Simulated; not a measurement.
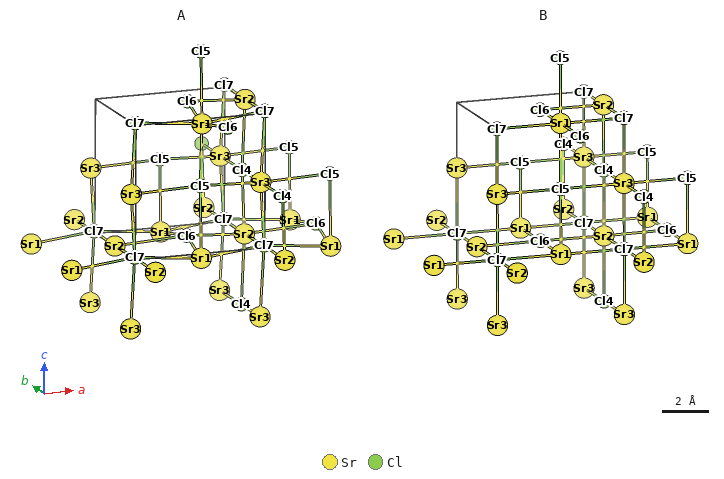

Two geometries of solid Sr₃Cl₄ (a generated structure, set up in P1) (coarse preliminary run), drawn at one scale. One is the start of a relaxation, the other its converged end. The picture is a ball-and-stick view of the cell of the calculation, seen slightly off an axis.

Theory: DFT PBE, scalar-relativistic, plane waves, PAW. Settings: plane-wave cutoff 420 eV; k-point mesh 4 × 4 × 4; occupations gaussian; smearing width 0.2 eV; no spin polarisation; cell and atoms relaxed; force threshold 0.025 eV/Å; at most 60 steps.

Which of the two is the end point?

Answer. Structure B is the relaxed one. Cl6 moves most relative to the cell: 0.37 Å roughly along [−2 1 −2]. Largest moves by element: Cl 0.37 Å, Sr 0.25 Å. The volume changes by −6.9 %, with a 6.084 → 5.950 Å (−2.2 %), b 6.097 → 5.951 Å (−2.4 %), c 6.111 → 5.953 Å (−2.6 %), α 91.0° → 90.4°, β 88.7° → 89.4°, γ 87.9° → 88.6°. Near-neighbour distances that change, for instance: Sr2–Cl6 3.363 → 2.978 Å, Sr1–Cl6 3.329 → 2.977 Å, Sr3–Cl5 3.314 → 2.978 Å, Sr1–Cl5 3.278 → 2.980 Å. Bond angles that change, for instance: Cl6–Sr1–Cl6 161.1° → 178.9°, Sr1–Cl6–Sr1 161.1° → 178.9°, Sr1–Cl7–Sr1 167.4° → 179.7°. The space group, which depends on the tolerance, stays P1 (No. 1). Over 2 accepted moves (3 points after the start) the energy falls by 74.0 meV per atom. Largest force component: 0.87 eV/Å at the start, 0.02 eV/Å at the end. Pressure: 0.53 GPa at the start and 0.03 GPa at the end. At 1 point the geometry stayed and the basis and grid were re-selected for the new cell (energy shift of less than 0.05 meV per atom at most each time).

Timing: the PBE cell relaxation behind this (7 atoms in its input) took 1.9 min (wall time) on one thread of Arm Neoverse V2, with a peak memory of 0.52 GiB. The command was `dft run input.yaml --threads 1 --pin off --max-ram 2048MiB --backend cpu --events-out ev --progress --plain --runs-dir out`. The host was shared, and the program was a development build.
